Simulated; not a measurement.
## Molecular dynamics, with input and output: CaO (part 1 of 4)

The run: molecular dynamics of CaO (Fm-3m, 16 atoms in the cell). Method and program: DFT, PBE, plane waves, PAW, no spin polarisation.

The structure was built on a prototype by a generator. The geometry comes from this level: r2SCAN. It belongs to a series of runs on one base structure; here: NVT, Nosé–Hoover thermostat at 100 K. Figures and captions count atoms from 1; the log counts them from 0 in places.

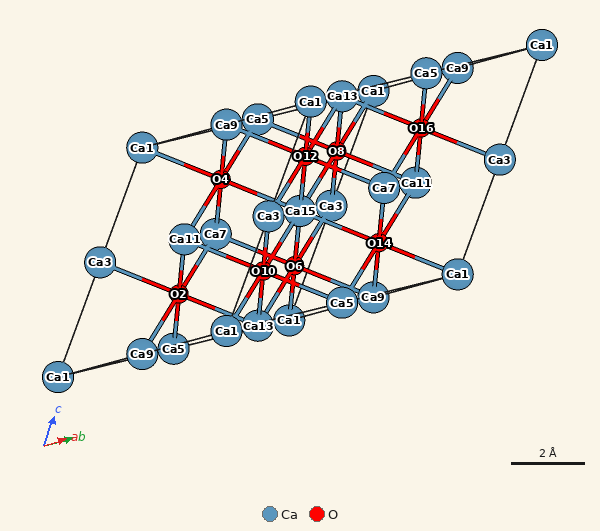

Fig. 1: The structure as given in the input (ball-and-stick view of the cell of the calculation, seen at an oblique angle; atoms are numbered from 1 in the order of the input). An atom can appear more than once, as a periodic image.

## Summary

```json
{"quantity": "outcome", "value": "finished"}
{"quantity": "mean temperature over the second half", "value": "50 K"}
{"quantity": "trajectory", "value": "30 steps, 60 fs"}
{"quantity": "ensemble", "value": "nvt_nose_hoover"}
{"quantity": "temperature in the input", "value": "100 K"}
{"quantity": "time step", "value": "2.0 fs"}
{"quantity": "space group of the start (tolerance 0.01 Å)", "value": "Fm-3m (225)"}
{"quantity": "electrons treated", "value": "128"}
{"quantity": "potential energy (free energy of the electrons) (last step)", "value": "−19101.6121 eV"}
{"quantity": "Fermi energy (last step)", "value": "9.606 eV"}
{"quantity": "largest force (length of the vector) (last step)", "value": "0.550 eV/Å"}
{"quantity": "hardware", "value": "4 threads of Arm Neoverse V2, 112 GiB of memory available, shared host"}
{"quantity": "wall time", "value": "34 s (CPU time 2.2 min)"}
{"quantity": "peak memory", "value": "0.76 GiB"}
```

## Notes

The k-point mesh may be coarse for a cell of this size, so the results may not be converged. So short a trajectory is not equilibrated. The mean temperature stays far from the 100 K of the thermostat over the second half: the run isn't equilibrated.

## The input
```yaml
crystal:
  lattice:
    - [0.0, 4.7951002376, 4.7951002376]
    - [4.7951002376, 0.0, 4.7951002376]
    - [4.7951002376, 4.7951002376, 0.0]
  atoms:
    - { symbol: Ca, position: [0.0, 0.0, 0.0] }
    - { symbol: O, position: [0.25, 0.25, 0.25] }
    - { symbol: Ca, position: [0.0, 0.0, 0.5] }
    - { symbol: O, position: [0.25, 0.25, 0.75] }
    - { symbol: Ca, position: [0.0, 0.5, 0.0] }
    - { symbol: O, position: [0.25, 0.75, 0.25] }
    - { symbol: Ca, position: [0.0, 0.5, 0.5] }
    - { symbol: O, position: [0.25, 0.75, 0.75] }
    - { symbol: Ca, position: [0.5, 0.0, 0.0] }
    - { symbol: O, position: [0.75, 0.25, 0.25] }
    - { symbol: Ca, position: [0.5, 0.0, 0.5] }
    - { symbol: O, position: [0.75, 0.25, 0.75] }
    - { symbol: Ca, position: [0.5, 0.5, 0.0] }
    - { symbol: O, position: [0.75, 0.75, 0.25] }
    - { symbol: Ca, position: [0.5, 0.5, 0.5] }
    - { symbol: O, position: [0.75, 0.75, 0.75] }
kpoints:
  mp_grid: { grid: [2, 2, 2] }
hamiltonian:
  xc: pbe
scf:
  occupations: { method: fermi_dirac, width: 0.02 }
md:
  ensemble: nvt_nose_hoover
  temperature: 100
  timestep: 2.0
  n_steps: 30
  initial_velocities: maxwell_boltzmann
  seed: 8916
```

Run as:
```bash
dft run input.yaml --threads 4 --pin off --max-ram 3686MiB --backend cpu --events-out ev --progress --plain --runs-dir out
```

## Output
```
Warning: md: disabling space-group detection — thermal motion breaks the input geometry's symmetry, so no spatial operation reduces the k-mesh or symmetrises the density; time reversal is kept, so that k and −k are solved as one point where they differ and the mesh holds both, and exact exchange and, on two spinor components, a DFT+U term hold to it where the run has them: on two components no moment then forms, and a state that bears one, which a typed moment (crystal.atoms[].spin; refused beside efield: under a hybrid functional) reaches, can lie lower, under hf by electronvolts; crystal.symmetry.detect: false (a key that needs symmetry detection or time reversal refuses this as the deck is read) with time_reversal: false beside it drops time reversal too
Engine: dft, aarch64-unknown-linux-gnu
Pseudopotentials: kind: paw
Pseudopotential: Ca, paw, valence charge 10, recommended cutoff 420 eV (normal), Ca.paw
Pseudopotential: O, paw, valence charge 6, recommended cutoff 420 eV (normal), O.paw
Functional definition: PBE
  parameter kappa = 0.804
  parameter beta = 0.06672455060314922
  exchange = pbe_x(kappa = kappa, mu = beta*pi^2/3)
  correlation = pbe_c(beta = beta)
Crystal: 16 atoms, lattice volume = 220.507 Å³
Basis set: ecut = 420 eV, 4285 PW (Γ), exchange–correlation on 96×96×96 points (8 copies of the dense FFT grid, shifted against one another)
Bands: 80, of which v1, the nominal top of the filled ones, is band 64 counted from 1 (63 counted from 0)
Symmetry: 1 space group operations
k-points: 8
Non-local potential: Ca, projectors of the file, l = 0: 3, l = 1: 2, l = 2: 2
Non-local potential: O, projectors of the file, l = 0: 2, l = 1: 2, l = 2: 1
PAW form: soft (Blöchl's): semilocal exchange-correlation on the pseudo side does not see the compensation charge
PAW one-centre angular grid: Ca, 110 points (default); XC on 64 Gauss nodes
PAW one-centre angular grid: O, 110 points (default); XC on 64 Gauss nodes
Initial density: superposition of atomic densities (neutral atoms: chi_scale 0, normalization atom), corrected by the library's trained network
Initial wavefunctions: pseudopotential atomic-orbital guess
Functional: x = pbe(κ = 0.804, μ = 0.2195149727645171), c = pbe(β = 0.06672455060314922)
SCF iter   1: F=—  HF=-19101.707483 eV  |F-HF|=—  |Δ(HF+E_count)|=         —  Δρ=6.91e-4  dr2=6.89e-4  ethr=1.77e-3  ⟨swp⟩=9.9  Hψ=2865  notcnv=0  defer=12
preconditioner: auto → Resta (q_TF=auto, 2.492 Å⁻¹)  ε∞=3.4  [insulator: Δε(μ)=3.651 eV  Ē_g=17.110 eV  σ=0.020 eV  W_gap=1.00  n_scr=58 (ndim 8)  ℏωp=26.5 eV  f_vac=0.000  D(μ)=0.00/eV (n_scr^D=0)  ε∞_Penn≈3.4]
SCF iter   2: F=—  HF=-19101.710120 eV  |F-HF|=—  |Δ(HF+E_count)|=   2.64e-3  Δρ=5.05e-4  dr2=4.39e-4  ethr=5.38e-7  ⟨swp⟩=3.0  Hψ=1454  notcnv=0  defer=32
SCF iter   3: F=—  HF=-19101.710183 eV  |F-HF|=—  |Δ(HF+E_count)|=   6.34e-5  Δρ=2.14e-4  dr2=3.80e-5  ethr=3.43e-7  ⟨swp⟩=2.0  Hψ=774  notcnv=0  defer=32
SCF iter   4: F=—  HF=-19101.710686 eV  |F-HF|=—  |Δ(HF+E_count)|=   5.03e-4  Δρ=1.07e-4  dr2=2.19e-5  ethr=2.97e-8  ⟨swp⟩=2.0  Hψ=1006  notcnv=0  defer=32
SCF iter   5: F=—  HF=-19101.710674 eV  |F-HF|=—  |Δ(HF+E_count)|=   1.21e-5  Δρ=4.18e-5  dr2=3.72e-6  ethr=1.71e-8  ⟨swp⟩=2.0  Hψ=741  notcnv=0  defer=32
SCF iter   6: F=—  HF=-19101.710399 eV  |F-HF|=—  |Δ(HF+E_count)|=   2.74e-4  Δρ=1.34e-5  dr2=4.43e-7  ethr=2.90e-9  ⟨swp⟩=2.0  Hψ=747  notcnv=0  defer=32
SCF iter   7: F=—  HF=-19101.710399 eV  |F-HF|=—  |Δ(HF+E_count)|=   8.63e-8  Δρ=5.63e-6  dr2=8.01e-8  ethr=3.46e-10  ⟨swp⟩=2.0  Hψ=740  notcnv=0  defer=32
SCF iter   8: F=—  HF=-19101.710399 eV  |F-HF|=—  |Δ(HF+E_count)|=   1.49e-8  Δρ=2.71e-6  dr2=1.92e-8  ethr=6.26e-11  ⟨swp⟩=2.0  Hψ=736  notcnv=0  defer=32
SCF iter   9: F=-19101.710399 eV  HF=-19101.710399 eV  |F-HF|=5.97e-10  |Δ(HF+E_count)|=   4.21e-9  Δρ=5.25e-7  dr2=7.26e-10  ethr=1.25e-11  ⟨swp⟩=3.2  Hψ=1600  notcnv=0
SCF 1 converged in 9 iterations: F = -19101.710399 eV  dr2 = 7.26e-10
  greatest PAW one-centre occupation: 0.995 electrons in one spin orbital (limit 2), on the Ca atom at site 8 (counted from 0), in its partial waves of l = 0
md step     0: t =     0.00 fs  T =   100.0 K  F+E_penalty+E_count = -19101.71039928 eV  E_kin = 0.193890 eV  conserved = -19101.51650928 eV  (9 SCF iters)
Initial density: handed on by an earlier stage of this run
Initial wavefunctions: those handed on with the density
iter 1 solved again at ethr=1.51e-6 eV; its pass at ethr=3.10e-3 eV (dr2=1.93e-3 eV) is discarded
SCF iter   1: F=—  HF=-19101.708061 eV  |F-HF|=—  |Δ(HF+E_count)|=         —  Δρ=8.94e-4  dr2=1.87e-3  ethr=1.51e-6  ⟨swp⟩=5.4  Hψ=2807  notcnv=0  defer=4
preconditioner: auto → Resta (q_TF=auto, 2.492 Å⁻¹)  ε∞=3.4  [insulator: Δε(μ)=3.646 eV  Ē_g=17.085 eV  σ=0.020 eV  W_gap=1.00  n_scr=58 (ndim 8)  ℏωp=26.5 eV  f_vac=0.000  D(μ)=0.00/eV (n_scr^D=0)  ε∞_Penn≈3.4]
SCF iter   2: F=—  HF=-19101.707612 eV  |F-HF|=—  |Δ(HF+E_count)|=   4.49e-4  Δρ=4.23e-4  dr2=3.63e-4  ethr=1.46e-6  ⟨swp⟩=2.4  Hψ=1018  notcnv=0
SCF iter   3: F=—  HF=-19101.707561 eV  |F-HF|=—  |Δ(HF+E_count)|=   5.11e-5  Δρ=2.15e-4  dr2=9.42e-5  ethr=2.84e-7  ⟨swp⟩=2.1  Hψ=919  notcnv=0
SCF iter   4: F=—  HF=-19101.707712 eV  |F-HF|=—  |Δ(HF+E_count)|=   1.52e-4  Δρ=6.10e-5  dr2=7.43e-6  ethr=7.36e-8  ⟨swp⟩=2.0  Hψ=896  notcnv=0
SCF iter   5: F=—  HF=-19101.707421 eV  |F-HF|=—  |Δ(HF+E_count)|=   2.91e-4  Δρ=1.29e-5  dr2=3.57e-7  ethr=5.81e-9  ⟨swp⟩=2.0  Hψ=854  notcnv=0
SCF iter   6: F=-19101.707421 eV  HF=-19101.707421 eV  |F-HF|=1.10e-8  |Δ(HF+E_count)|=   2.03e-7  Δρ=2.52e-6  dr2=1.08e-8  ethr=1.25e-11  ⟨swp⟩=3.0  Hψ=2307  notcnv=0
SCF 2 converged in 6 iterations: F = -19101.707421 eV  dr2 = 1.08e-8
  greatest PAW one-centre occupation: 0.995 electrons in one spin orbital (limit 2), on the Ca atom at site 4 (counted from 0), in its partial waves of l = 0
md step     1: t =     2.00 fs  T =    98.5 K  F+E_penalty+E_count = -19101.70742136 eV  E_kin = 0.190927 eV  conserved = -19101.51649447 eV  (6 SCF iters)
[... from here on the SCF iterations and repeated set-up lines of each step are left out, up to the last step ...]
SCF 3 converged in 6 iterations: F = -19101.698723 eV  dr2 = 1.36e-8
md step     2: t =     4.00 fs  T =    94.0 K  F+E_penalty+E_count = -19101.69872257 eV  E_kin = 0.182274 eV  conserved = -19101.51645154 eV  (6 SCF iters)
SCF 4 converged in 6 iterations: F = -19101.684986 eV  dr2 = 1.44e-8
md step     3: t =     6.00 fs  T =    87.0 K  F+E_penalty+E_count = -19101.68498606 eV  E_kin = 0.168617 eV  conserved = -19101.51638439 eV  (6 SCF iters)
SCF 5 converged in 7 iterations: F = -19101.667282 eV  dr2 = 1.24e-8
md step     4: t =     8.00 fs  T =    77.9 K  F+E_penalty+E_count = -19101.66728170 eV  E_kin = 0.151025 eV  conserved = -19101.51629890 eV  (7 SCF iters)
SCF 6 converged in 3 iterations: F = -19101.646969 eV  dr2 = 7.30e-9
md step     5: t =    10.00 fs  T =    67.5 K  F+E_penalty+E_count = -19101.64696939 eV  E_kin = 0.130858 eV  conserved = -19101.51620270 eV  (3 SCF iters)
SCF 7 converged in 4 iterations: F = -19101.625576 eV  dr2 = 9.78e-10
md step     6: t =    12.00 fs  T =    56.5 K  F+E_penalty+E_count = -19101.62557613 eV  E_kin = 0.109636 eV  conserved = -19101.51610450 eV  (4 SCF iters)
SCF 8 converged in 2 iterations: F = -19101.604659 eV  dr2 = 3.52e-9
md step     7: t =    14.00 fs  T =    45.9 K  F+E_penalty+E_count = -19101.60465907 eV  E_kin = 0.088905 eV  conserved = -19101.51601291 eV  (2 SCF iters)
SCF 9 converged in 2 iterations: F = -19101.585668 eV  dr2 = 1.15e-8
md step     8: t =    16.00 fs  T =    36.2 K  F+E_penalty+E_count = -19101.58566810 eV  E_kin = 0.070102 eV  conserved = -19101.51593578 eV  (2 SCF iters)
SCF 10 converged in 3 iterations: F = -19101.569822 eV  dr2 = 8.64e-9
md step     9: t =    18.00 fs  T =    28.1 K  F+E_penalty+E_count = -19101.56982184 eV  E_kin = 0.054430 eV  conserved = -19101.51587948 eV  (3 SCF iters)
SCF 11 converged in 6 iterations: F = -19101.558009 eV  dr2 = 7.35e-9
md step    10: t =    20.00 fs  T =    22.1 K  F+E_penalty+E_count = -19101.55800943 eV  E_kin = 0.042769 eV  conserved = -19101.51584817 eV  (6 SCF iters)
SCF 12 converged in 3 iterations: F = -19101.550728 eV  dr2 = 3.12e-9
md step    11: t =    22.00 fs  T =    18.4 K  F+E_penalty+E_count = -19101.55072780 eV  E_kin = 0.035614 eV  conserved = -19101.51584304 eV  (3 SCF iters)
SCF 13 converged in 3 iterations: F = -19101.548060 eV  dr2 = 7.40e-9
md step    12: t =    24.00 fs  T =    17.0 K  F+E_penalty+E_count = -19101.54805987 eV  E_kin = 0.033057 eV  conserved = -19101.51586279 eV  (3 SCF iters)
SCF 14 converged in 2 iterations: F = -19101.549695 eV  dr2 = 6.68e-9
md step    13: t =    26.00 fs  T =    17.9 K  F+E_penalty+E_count = -19101.54969514 eV  E_kin = 0.034803 eV  conserved = -19101.51590374 eV  (2 SCF iters)
SCF 15 converged in 3 iterations: F = -19101.554988 eV  dr2 = 8.44e-9
md step    14: t =    28.00 fs  T =    20.8 K  F+E_penalty+E_count = -19101.55498839 eV  E_kin = 0.040233 eV  conserved = -19101.51595998 eV  (3 SCF iters)
SCF 16 converged in 2 iterations: F = -19101.563049 eV  dr2 = 4.78e-9
md step    15: t =    30.00 fs  T =    25.0 K  F+E_penalty+E_count = -19101.56304868 eV  E_kin = 0.048487 eV  conserved = -19101.51602442 eV  (2 SCF iters)
SCF 17 converged in 2 iterations: F = -19101.572847 eV  dr2 = 1.60e-8
md step    16: t =    32.00 fs  T =    30.2 K  F+E_penalty+E_count = -19101.57284719 eV  E_kin = 0.058566 eV  conserved = -19101.51608984 eV  (2 SCF iters)
SCF 18 converged in 3 iterations: F = -19101.583331 eV  dr2 = 1.22e-8
md step    17: t =    34.00 fs  T =    35.8 K  F+E_penalty+E_count = -19101.58333105 eV  E_kin = 0.069440 eV  conserved = -19101.51614954 eV  (3 SCF iters)
SCF 19 converged in 2 iterations: F = -19101.593530 eV  dr2 = 7.23e-9
md step    18: t =    36.00 fs  T =    41.3 K  F+E_penalty+E_count = -19101.59352990 eV  E_kin = 0.080158 eV  conserved = -19101.51619806 eV  (2 SCF iters)
SCF 20 converged in 3 iterations: F = -19101.602644 eV  dr2 = 3.75e-9
md step    19: t =    38.00 fs  T =    46.4 K  F+E_penalty+E_count = -19101.60264373 eV  E_kin = 0.089926 eV  conserved = -19101.51623153 eV  (3 SCF iters)
SCF 21 converged in 7 iterations: F = -19101.610103 eV  dr2 = 9.38e-9
md step    20: t =    40.00 fs  T =    50.6 K  F+E_penalty+E_count = -19101.61010342 eV  E_kin = 0.098172 eV  conserved = -19101.51624815 eV  (7 SCF iters)
SCF 22 converged in 2 iterations: F = -19101.615599 eV  dr2 = 1.21e-8
md step    21: t =    42.00 fs  T =    53.9 K  F+E_penalty+E_count = -19101.61559927 eV  E_kin = 0.104578 eV  conserved = -19101.51624852 eV  (2 SCF iters)
SCF 23 converged in 3 iterations: F = -19101.619077 eV  dr2 = 1.52e-8
md step    22: t =    44.00 fs  T =    56.3 K  F+E_penalty+E_count = -19101.61907701 eV  E_kin = 0.109070 eV  conserved = -19101.51623487 eV  (3 SCF iters)
SCF 24 converged in 2 iterations: F = -19101.620705 eV  dr2 = 1.07e-8
md step    23: t =    46.00 fs  T =    57.7 K  F+E_penalty+E_count = -19101.62070478 eV  E_kin = 0.111799 eV  conserved = -19101.51621053 eV  (2 SCF iters)
SCF 25 converged in 3 iterations: F = -19101.620817 eV  dr2 = 1.37e-8
md step    24: t =    48.00 fs  T =    58.3 K  F+E_penalty+E_count = -19101.62081736 eV  E_kin = 0.113078 eV  conserved = -19101.51618003 eV  (3 SCF iters)
SCF 26 converged in 2 iterations: F = -19101.619847 eV  dr2 = 5.43e-9
md step    25: t =    50.00 fs  T =    58.4 K  F+E_penalty+E_count = -19101.61984652 eV  E_kin = 0.113323 eV  conserved = -19101.51614847 eV  (2 SCF iters)
SCF 27 converged in 3 iterations: F = -19101.618247 eV  dr2 = 3.86e-9
md step    26: t =    52.00 fs  T =    58.3 K  F+E_penalty+E_count = -19101.61824747 eV  E_kin = 0.112973 eV  conserved = -19101.51612014 eV  (3 SCF iters)
SCF 28 converged in 2 iterations: F = -19101.616431 eV  dr2 = 9.29e-9
md step    27: t =    54.00 fs  T =    58.0 K  F+E_penalty+E_count = -19101.61643098 eV  E_kin = 0.112432 eV  conserved = -19101.51609806 eV  (2 SCF iters)
SCF 29 converged in 3 iterations: F = -19101.614709 eV  dr2 = 9.03e-9
md step    28: t =    56.00 fs  T =    57.8 K  F+E_penalty+E_count = -19101.61470901 eV  E_kin = 0.112008 eV  conserved = -19101.51608440 eV  (3 SCF iters)
SCF 30 converged in 2 iterations: F = -19101.613260 eV  dr2 = 6.06e-9
md step    29: t =    58.00 fs  T =    57.7 K  F+E_penalty+E_count = -19101.61326025 eV  E_kin = 0.111879 eV  conserved = -19101.51608011 eV  (2 SCF iters)
iter 1 solved again at ethr=8.91e-7 eV; its pass at ethr=3.10e-3 eV (dr2=1.14e-3 eV) is discarded
SCF iter   1: F=—  HF=-19101.612611 eV  |F-HF|=—  |Δ(HF+E_count)|=         —  Δρ=6.80e-4  dr2=1.14e-3  ethr=8.91e-7  ⟨swp⟩=4.9  Hψ=2882  notcnv=0
preconditioner: auto → Resta (q_TF=auto, 2.492 Å⁻¹)  ε∞=3.4  [insulator: Δε(μ)=3.637 eV  Ē_g=17.073 eV  σ=0.020 eV  W_gap=1.00  n_scr=58 (ndim 8)  ℏωp=26.5 eV  f_vac=0.000  D(μ)=0.00/eV (n_scr^D=0)  ε∞_Penn≈3.4]
SCF iter   2: F=—  HF=-19101.612370 eV  |F-HF|=—  |Δ(HF+E_count)|=   2.40e-4  Δρ=3.39e-4  dr2=2.54e-4  ethr=8.91e-7  ⟨swp⟩=2.4  Hψ=992  notcnv=0
SCF iter   3: F=—  HF=-19101.612340 eV  |F-HF|=—  |Δ(HF+E_count)|=   3.04e-5  Δρ=1.79e-4  dr2=6.57e-5  ethr=1.98e-7  ⟨swp⟩=2.0  Hψ=909  notcnv=0
SCF iter   4: F=—  HF=-19101.612406 eV  |F-HF|=—  |Δ(HF+E_count)|=   6.60e-5  Δρ=4.81e-5  dr2=4.91e-6  ethr=5.13e-8  ⟨swp⟩=2.0  Hψ=896  notcnv=0
SCF iter   5: F=—  HF=-19101.612119 eV  |F-HF|=—  |Δ(HF+E_count)|=   2.87e-4  Δρ=1.09e-5  dr2=2.41e-7  ethr=3.84e-9  ⟨swp⟩=2.0  Hψ=881  notcnv=0
SCF iter   6: F=—  HF=-19101.612119 eV  |F-HF|=—  |Δ(HF+E_count)|=   1.73e-7  Δρ=4.29e-6  dr2=3.30e-8  ethr=1.88e-10  ⟨swp⟩=2.0  Hψ=880  notcnv=0
SCF iter   7: F=-19101.612119 eV  HF=-19101.612119 eV  |F-HF|=1.97e-9  |Δ(HF+E_count)|=   3.20e-9  Δρ=1.92e-6  dr2=6.28e-9  ethr=1.25e-11  ⟨swp⟩=4.0  Hψ=1855  notcnv=0
SCF 31 converged in 7 iterations: F = -19101.612119 eV  dr2 = 6.28e-9
md step    30: t =    60.00 fs  T =    57.8 K  F+E_penalty+E_count = -19101.61211869 eV  E_kin = 0.112082 eV  conserved = -19101.51608417 eV  (7 SCF iters)
```
